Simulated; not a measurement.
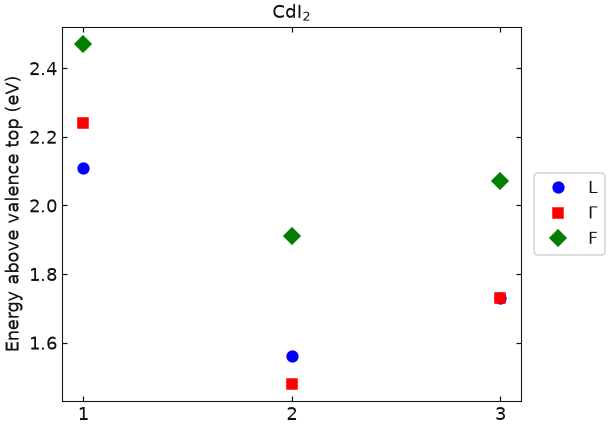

Lowest conduction level at each named k point, counted from the valence-band top at Z, by several methods on one cell of CdI$_{2}$, space group R3m, 3 atoms in the primitive cell, relaxed with r2SCAN+rVV10; a = 4.127 Å, c = 21.726 Å (hexagonal axes). All runs are without spin-orbit coupling and carry no moments. In reduced coordinates of the cell that was run, L is (0.5, 0, 0), F is (0.5, 0.5, 0) and Z is (0.5, 0.5, 0.5).

Which column is which method? They are LDA, r2SCAN and PBE.

Answer. 1 is r2SCAN; 2 is LDA; 3 is PBE.

```
method  program  L (eV)  Γ (eV)  F (eV)
   LDA  unnamed    1.56    1.48    1.91
   PBE  unnamed    1.73    1.73    2.07
r2SCAN  unnamed    2.11    2.24    2.47
```

Does r2SCAN shift these levels rigidly from PBE?

Answer. The shifts are +0.38 eV at L, +0.51 eV at Γ and +0.40 eV at F, and at points that aren't plotted +0.45 eV (Z), +0.40 eV (B) and +0.39 eV (Q): over the named points that both runs hold, a spread of 0.13 eV on a mean of 0.42 eV, so one shift describes them only roughly.

Settings. LDA: built-in PAW set, 8×8×8 k mesh, 420 eV cutoff, fixed occupations. PBE: built-in PAW set, 8×8×8 k mesh, 420 eV cutoff, Fermi-Dirac smearing of 0.02 eV. r2SCAN: built-in PAW set, 8×8×8 k mesh, 500 eV cutoff, fixed occupations.

Spin-orbit coupling is left out, which matters for I. LDA, GGA and most meta-GGA functionals understate gaps. The cell was built by a generator and needn't be a form met in nature. LDA and r2SCAN: the PAW data sets were made with another functional. In reduced coordinates of the cell that was run, Z is (0.5, 0.5, 0.5), B is (0.815, 0.5, 0.185) and Q is (0.658, 0.342, 0).

Wall-clock times with 3 atoms in the input: LDA single point, 20 s; PBE band structure, 29 s; r2SCAN single point, 55 s. They ran on 2 threads of Arm Neoverse N1. Launch command: `dft run input.yaml --threads 2 --pin off --max-ram 2211MiB --backend cpu --events-out ev --progress --plain --runs-dir out`. The times give a sense of scale, and aren't a controlled comparison. The hosts were shared with other jobs. The program was a development build.
